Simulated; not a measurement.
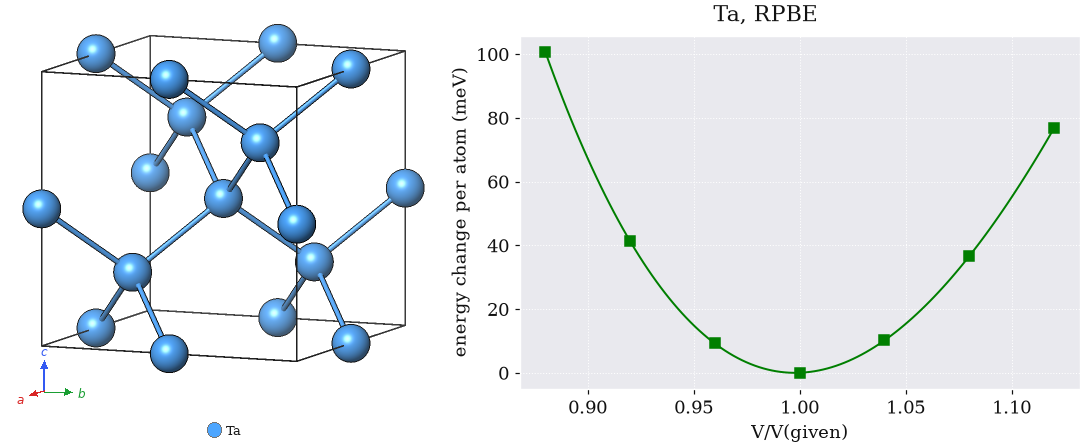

The figure shows the energy change per atom against V/V(given) for Ta, space group Fd-3m (No. 227). The conventional cell is drawn beside the plot.

Starting cell:
```cif
data_structure
_symmetry_space_group_name_H-M 'P 1'
_symmetry_Int_Tables_number 1
_cell_length_a 4.3571
_cell_length_b 4.3571
_cell_length_c 4.3571
_cell_angle_alpha 60.000
_cell_angle_beta 60.000
_cell_angle_gamma 60.000
_cell_volume 58.49
loop_
_atom_site_label
_atom_site_type_symbol
_atom_site_fract_x
_atom_site_fract_y
_atom_site_fract_z
_atom_site_occupancy
Ta1 Ta 0.12500 0.12500 0.12500 1
Ta2 Ta 0.87500 0.87500 0.87500 1
```

Method: plane-wave DFT, scalar-relativistic PAW made under PBE with cores redone for the functional, no dispersion; the given relaxed cell is scaled uniformly, energy at zero smearing counts from the unscaled cell, pressure at the given Fermi-Dirac smearing is positive in compression. Level: RPBE, no spin polarisation.

- wave cutoff: 420 eV
- smearing width: 0.1 eV
- k mesh: 10×10×10

V(given) is 29.25 Å³/atom.

This calculation gives: equilibrium volume 29.18 Å³/atom and bulk modulus 66.5 GPa.

Now the level changes from RPBE to PBEsol, each curve being scaled from that level's own relaxed cell. What happens?

The equilibrium volume falls from 29.18 to 27.03 Å³/atom (−7.4 %) and the bulk modulus rises from 66.5 to 75.6 GPa (+14 %).

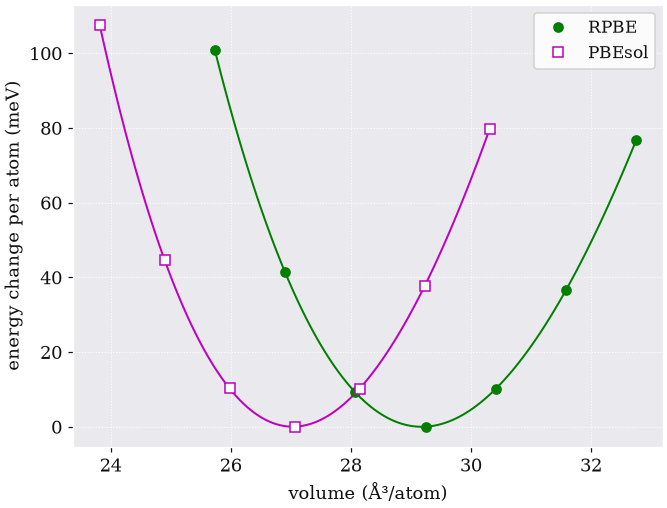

The two results together.

V0 and the bulk modulus come from third-order Birch–Murnaghan fits.

Wall time of the runs with 2 atoms in the input: PBEsol equation of state (7 runs), 0.93 to 1.7 s each on 2 threads (processor not recorded); RPBE equation of state (7 runs), 0.91 to 1.4 s each on 2 threads of Arm Neoverse V2. The times give a sense of scale, and aren't a controlled comparison. Some hosts were shared, and the program was a development build.
